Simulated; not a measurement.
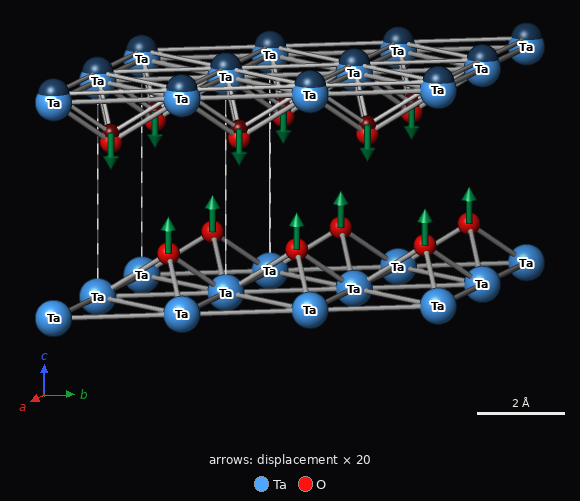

Solid TaO2 (built on the CdI2 type), drawn pale, and a changed version of it, drawn solid. The green arrows show how the atoms are displaced (without the part that the change of the cell carries along), magnified 20 times. Style: ball-and-stick. Shown: the cell of the calculation, repeated 2 × 3 × 1 with one cell outlined, from a free direction.

These are results of DFT PBEsol, scalar-relativistic, plane waves, PAW, not measurements. Settings: plane-wave cutoff 420 eV; k-point mesh 12 × 12 × 6; occupations gaussian; smearing width 0.05 eV; collinear spin.

Describe the change and its computed effect.

Answer. The volume is changed by −4.0 %. The cell's shape and the atoms are relaxed at that volume. The drawn cell changes as follows: a = b 3.009 → 3.007 Å (−0.1 %), c 5.263 → 5.059 Å (−3.9 %); the volume changes by −4.0 %. The largest moves relative to the cell, 0.044 Å, are those of O atoms. Ta stays in place. The space group stays P-3m1 (No. 164). The energy changes by less than 1 meV per atom. The pressure goes from 0.0 to 0.4 GPa. Both are metals.

Wall time of the runs with 3 atoms in the input: PBEsol cell relaxation, 11 s; PBEsol fixed-volume relaxation, 26 s. They ran on 4 threads (processor not recorded). This isn't a like-for-like benchmark. The program was a development build.
